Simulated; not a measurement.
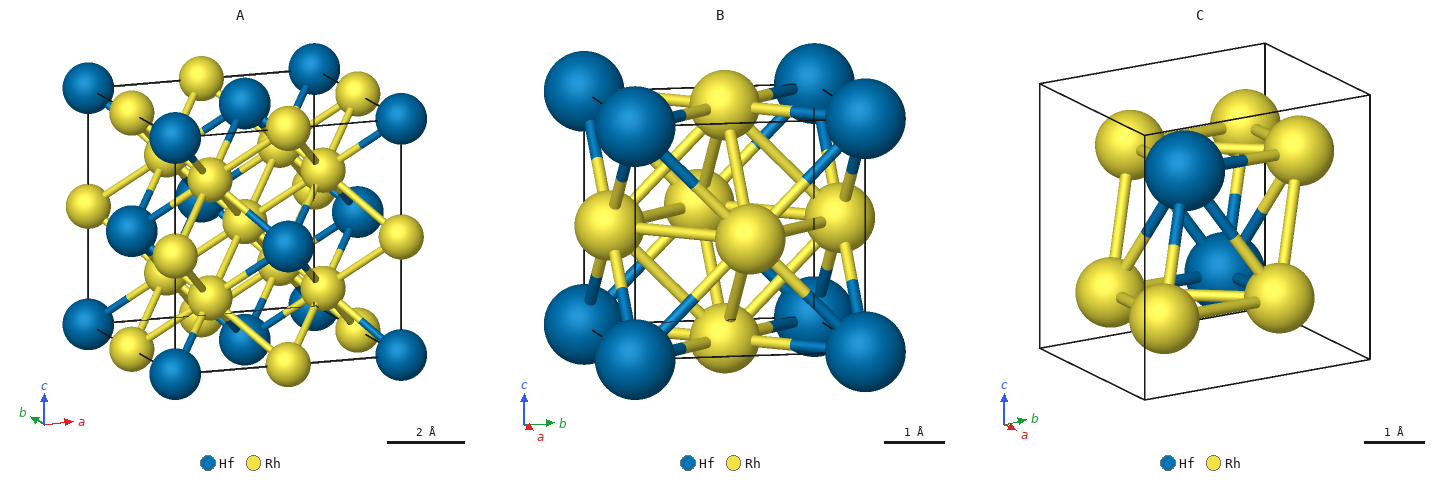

Three structures of HfRh₃, each relaxed to rest (conventional cells in solid outline, small ones repeated, each panel with its own scale). Method: DFT PBE, scalar-relativistic, plane waves, PAW, without spin polarisation.

> Give the type and space group of each panel.

A: D0₃ (BiF₃ or Fe₃Al type), Fm-3m; B: Cu₃Au (L1₂) type, Pm-3m; C: 8 atoms a cell on a primitive hexagonal lattice, P6_3/mmc.

> Rank them by energy, lowest first.

B, then C (+29 meV/atom) and A (+339 meV/atom), energies at zero smearing.

> Collect the results in a table.

| panel | structure | E − E(lowest) (meV/atom) | volume (Å³/atom) | gap (eV) |
| --- | --- | --- | --- | --- |
| B | Pm-3m | 0 | 15.4 | metal |
| C | P6_3/mmc | 29 | 15.4 | metal |
| A | Fm-3m | 339 | 15.8 | metal |

Some of these may be structure types tried for this composition rather than known phases, and the most stable form need not be among them. Gaps are taken on the k-mesh or band path of each run.

Wall times: PBE single point (4 atoms), 3.5 s on 2 threads of Arm Neoverse V2; PBE cell relaxation (2 runs, 4 to 8 atoms), 28 s to 2.1 min each on one thread of Intel Xeon 6975P-C (Granite Rapids). The times give a sense of scale, and aren't a controlled comparison. The hosts were shared, and the program was a development build.
